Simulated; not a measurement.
**Mg: band-structure calculation**

System: Mg (Fd-3m, 2 atoms in the cell).
Method: DFT, PBE, all-electron LAPW, non-relativistic, no spin polarisation.

It belongs to a series of runs on one base structure; here: no relativity. Figures and captions count atoms from 1; the log counts them from 0 in places.

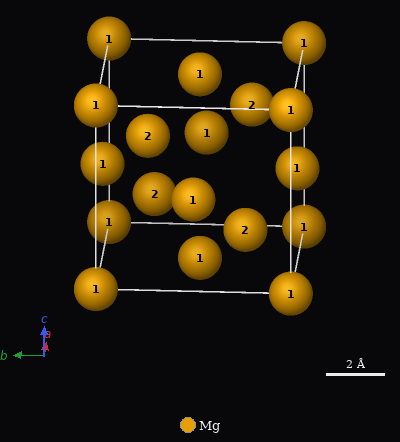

Fig. 1: The structure (spheres-only view of the cell 4 times as large as that of the calculation, set on its symmetry axes, seen at an oblique angle; atoms are numbered from 1 in the order of the input).

## Input file
```yaml
crystal:
  lattice:
    - [0.0, 3.4275338026, 3.4275338026]
    - [3.4275338026, 0.0, 3.4275338026]
    - [3.4275338026, 3.4275338026, 0.0]
  atoms:
    - { symbol: Mg, position: [0.0, 0.0, 0.0] }
    - { symbol: Mg, position: [0.25, 0.25, 0.25] }
kpoints:
  mp_grid: { grid: [9, 9, 9] }
  band_path:
    path:
      - [0.0, 0.0, 0.0]
      - [0.5, 0.0, 0.5]
      - [0.625, 0.25, 0.625]
      - [0.375, 0.375, 0.75]
      - [0.0, 0.0, 0.0]
      - [0.5, 0.5, 0.5]
      - [0.5, 0.25, 0.75]
      - [0.5, 0.0, 0.5]
    npoints: 5
scf:
  occupations: { method: fermi_dirac, width: 0.08 }
hamiltonian:
  xc: pbe
  pseudopotentials:
    kind: all_electron
    lapw: { basis_error: 0.0005 }
    relativity: none
output:
  forces: true
  stress: true
  eigenvalues: true
```

Run as:
```bash
dft run input.yaml --threads 1 --pin off --max-ram 2048MiB --backend cpu --events-out ev --progress --plain --runs-dir out
```

## The program's output
```
LAPW: plane waves up to 6.169 Å⁻¹, error target 5.0e-4 eV per atom; Mg in spheres of 1.484 Å, 10 of its electrons in bands, Dirac shells [] (how accurate: hamiltonian.pseudopotentials.lapw.basis_error, Limitations)
Engine: dft, aarch64-unknown-linux-gnu
Pseudopotentials: kind: all_electron
Pseudopotential: Mg, LAPW, valence charge 10, lapw/all_electron/none/Mg, Schrödinger's equation, point nucleus
Functional definition: PBE
  parameter kappa = 0.804
  parameter beta = 0.06672455060314922
  exchange = pbe_x(kappa = kappa, mu = beta*pi^2/3)
  correlation = pbe_c(beta = beta)
Crystal: 2 atoms, lattice volume = 80.533 Å³
Basis set: ecut = 144.98810631001854 eV, 331 PW (Γ), exchange–correlation at level 2
Bands: 14, of which v1, the nominal top of the filled ones, is band 10 counted from 1 (9 counted from 0)
Symmetry: 48 space group operations
Space group: Fd-3m (ITA 227), of the structure as read, at distance tolerance 4.3e-5 Å
k-points: 35 of 729
Non-local potential: Mg, projectors of the file, none
Initial density: superposition of atomic densities (chi_scale 0.1, normalization cell)
Initial wavefunctions: plane waves of lowest kinetic energy (no species holds an atomic orbital)
Functional: x = pbe(κ = 0.804, μ = 0.2195149727645171), c = pbe(β = 0.06672455060314922)
iter 1 solved again at ethr=1.25e-4 eV; its pass at ethr=1.00e-1 eV (dr2=2.51e-2 eV) is discarded
SCF iter   1: F=—  HF=-10883.599146 eV  |F-HF|=—  |Δ(HF+E_count)|=         —  Δρ=4.80e-3  dr2=2.52e-2  ethr=1.25e-4  ⟨swp⟩=3.1  Hψ=3325  notcnv=0
preconditioner: auto → Kerker (q_TF=auto, 2.163 Å⁻¹)  [metal: Δε(μ)=0.159 eV  Ē_g=4.875 eV  σ=0.080 eV  W_gap=0.38  n_scr=14 (ndim 8)  ℏωp=8.3 eV  f_vac=0.027  D(μ)=1.07/eV (n_scr^D=0)]
SCF iter   2: F=—  HF=-10883.598444 eV  |F-HF|=—  |Δ(HF+E_count)|=   7.02e-4  Δρ=3.22e-3  dr2=1.24e-2  ethr=1.25e-4  ⟨swp⟩=2.0  Hψ=1332  notcnv=0
SCF iter   3: F=—  HF=-10883.599491 eV  |F-HF|=—  |Δ(HF+E_count)|=   1.05e-3  Δρ=9.69e-4  dr2=1.74e-3  ethr=6.19e-5  ⟨swp⟩=2.9  Hψ=1438  notcnv=0
SCF iter   4: F=—  HF=-10883.600282 eV  |F-HF|=—  |Δ(HF+E_count)|=         —  Δρ=3.46e-4  dr2=3.19e-4  ethr=8.71e-6  ⟨swp⟩=3.0  Hψ=1433  notcnv=0
the basis was enlarged: its passes take 40.9 KiB over the memory plan, 1 of 1 planned eigensolver slots
SCF iter   5: F=—  HF=-10883.600312 eV  |F-HF|=—  |Δ(HF+E_count)|=   2.96e-5  Δρ=1.78e-4  dr2=5.37e-5  ethr=1.59e-6  ⟨swp⟩=3.0  Hψ=1429  notcnv=0
iter 6 solved again at ethr=7.00e-9 eV; its pass at ethr=2.68e-7 eV (dr2=1.40e-6 eV) is discarded
SCF iter   6: F=—  HF=-10883.600335 eV  |F-HF|=—  |Δ(HF+E_count)|=   2.29e-5  Δρ=3.53e-5  dr2=1.40e-6  ethr=7.00e-9  ⟨swp⟩=2.0  Hψ=2406  notcnv=0
SCF iter   7: F=-10883.600336 eV  HF=-10883.600336 eV  |F-HF|=9.03e-8  |Δ(HF+E_count)|=   1.48e-6  Δρ=8.27e-6  dr2=5.36e-8  ethr=6.99e-9  ⟨swp⟩=3.0  Hψ=1418  notcnv=0
SCF 1 converged in 7 iterations: F = -10883.600336 eV  dr2 = 5.36e-8
```

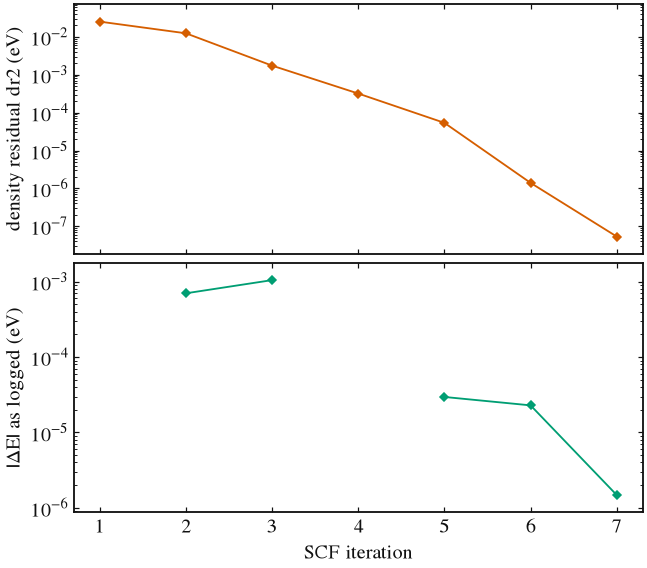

Fig. 2: Convergence of the self-consistent field: density residual dr2 and size of the energy change against the SCF iteration. The residual falls at every step.

```
NSCF: frozen V_eff on 36 k-points
SCF converged after 7 iterations
Free energy (F): -10883.600336 eV
Harris-Foulkes:  -10883.600336 eV  (|F-HF|=9.03e-8)
Internal energy: -10883.575655 eV  (E = F + TS)
E sigma→0 (E₀):  -10883.587996 eV
Entropy (-TS):   -0.024681 eV (-12.340 meV/atom)
Fermi energy:    1.675325 eV
--- Per-component energies (eV) ---
  E_band       = -797.089213
  E_kinetic    = 10863.299237
  E_xc         = -890.613064
  E_electrostatic = -20856.261828  (all electrons and nuclei)
  E_smearing   = -0.024681  (= −TS)
  E_closure    = 0.000000  (closes the sum)
  E_atoms      = -10882.111738  (free atoms, spherical and without spin; not in F)
  Σ components = -10883.600336   (vs F -10883.600336, Δ=0.00e0)
  Basis errors (estimates in eV, not in F): energy 2.2e-4 per atom: plane waves 2.0e-4 (1.2e-4 summed), levels above the bands 1.3e-25, relativity 0.0e0, radial functions 1.3e-5, core shells 5.3e-16; eigenvalues (radial functions only) 3.6e-7; not estimated: angular momenta, meshes, grids; target (lapw.basis_error) 5.0e-4; muffin-tin radii Mg 1.484 Å
--- Forces (eV/Å), atoms counted from 1 ---
  atom   1  Mg    -0.00000000     0.00000000     0.00000000
  atom   2  Mg    -0.00000000    -0.00000000     0.00000000
  max |Σ_I F_I| component: 9.25e-18 eV/Å
--- Stress (GPa, compression-positive) ---
        0.052224       0.000000      -0.000000
        0.000000       0.052224      -0.000000
       -0.000000      -0.000000       0.052224
  P = ⅓ Tr σ = 0.0522 GPa (0.522 kbar)
--- Band table (eV; the first three rows and the last of 35) ---
  k-point 0: bands = ["-74.3912", "-74.3858", "-41.4943", "-41.4943", "-41.4943", "-41.4747", "-41.4747", "-41.4747", "-3.2480", "4.8647", "4.8647", "4.8647", "5.9309", "5.9309"]
  k-point 1: bands = ["-74.3911", "-74.3859", "-41.4945", "-41.4945", "-41.4941", "-41.4748", "-41.4745", "-41.4745", "-3.1368", "3.8387", "4.6462", "4.6462", "6.0712", "6.2354"]
  k-point 2: bands = ["-74.3908", "-74.3862", "-41.4950", "-41.4950", "-41.4937", "-41.4753", "-41.4740", "-41.4740", "-2.8070", "2.3691", "4.3319", "4.3319", "5.8597", "6.5178"]
  k-point 34: bands = ["-74.3889", "-74.3882", "-41.4978", "-41.4974", "-41.4862", "-41.4829", "-41.4716", "-41.4713", "-0.5802", "0.2228", "1.4965", "1.9720", "6.4691", "6.5633"]
```

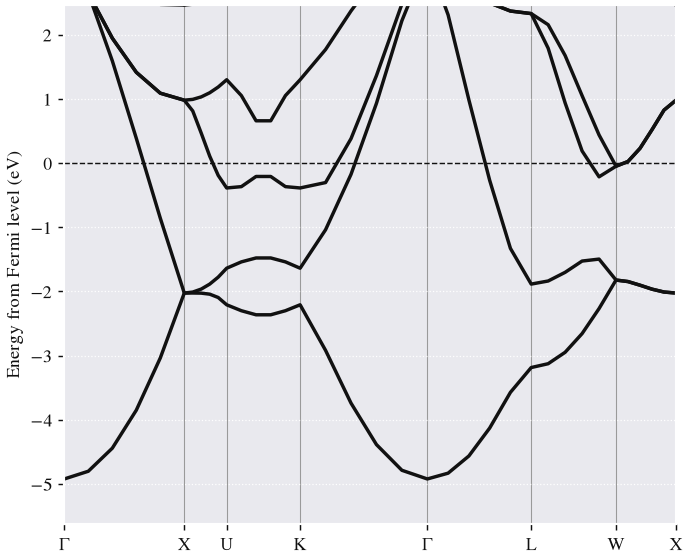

Fig. 3: Band structure along Γ–X–U–K–Γ–L–W–X, with energies from the Fermi level. Bands cross the Fermi level: a metal at this level of theory.

## Key numbers

```json
{"quantity": "outcome", "value": "converged"}
{"quantity": "space group (tolerance 0.01 Å)", "value": "Fd-3m (227)"}
{"quantity": "electrons in bands", "value": "20"}
{"quantity": "free energy", "value": "−10883.6003 eV"}
{"quantity": "Fermi energy", "value": "1.675 eV"}
{"quantity": "pressure", "value": "0.05 GPa"}
{"quantity": "electronic character", "value": "metal"}
{"quantity": "largest force (length of the vector)", "value": "under 0.001 eV/Å"}
{"quantity": "hardware", "value": "1 thread of an Arm (aarch64) CPU, shared host"}
{"quantity": "wall time", "value": "4 s"}
{"quantity": "peak memory", "value": "0.22 GiB"}
```
